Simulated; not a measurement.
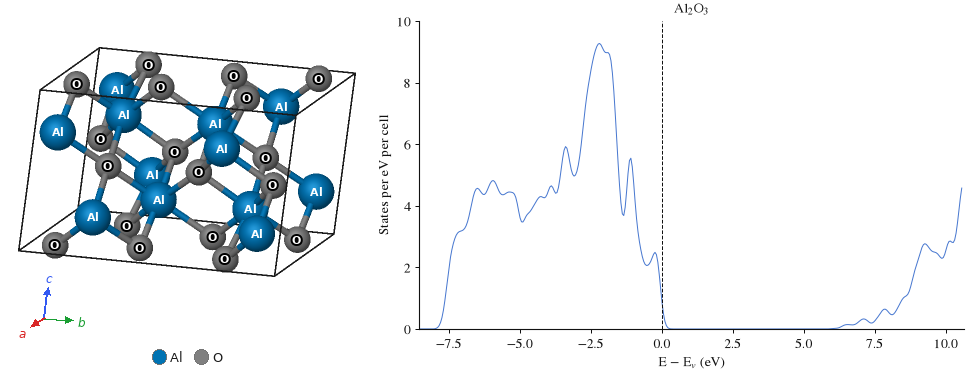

Density of states of Al2O3, space group C2/c (No. 15), 10 atoms in the cell, Sc2Se3-15 type type, beside the structure. Method: DFT, r2SCAN+rVV10, plane waves, PAW, no spin polarisation, 8×8×6 k mesh, 500 eV cutoff, Fermi-Dirac smearing of 0.03 eV. Energies are counted from the top of the valence band. The curve is built from the levels of the k mesh with Gaussians 0.3 eV wide, which also blur the band edges.

There is a gap; over the k points computed it is 6.10 eV (indirect; the smallest direct gap is 6.18 eV). The upper group of valence states starts about 7.7 eV under the valence-band top, with a gap beneath it; it holds about 36 electrons a cell. Within the window shown, the tallest peak of the filled states lies 2.2 eV under the valence-band top, at about 9.3 states per eV and cell.

The r2SCAN+rVV10 single point behind this (10 atoms in its input) took 17 s on 4 threads of Intel Xeon Platinum 8259CL (Skylake/Cascade Lake). The host was shared, so the time is rough. The program was a development build.
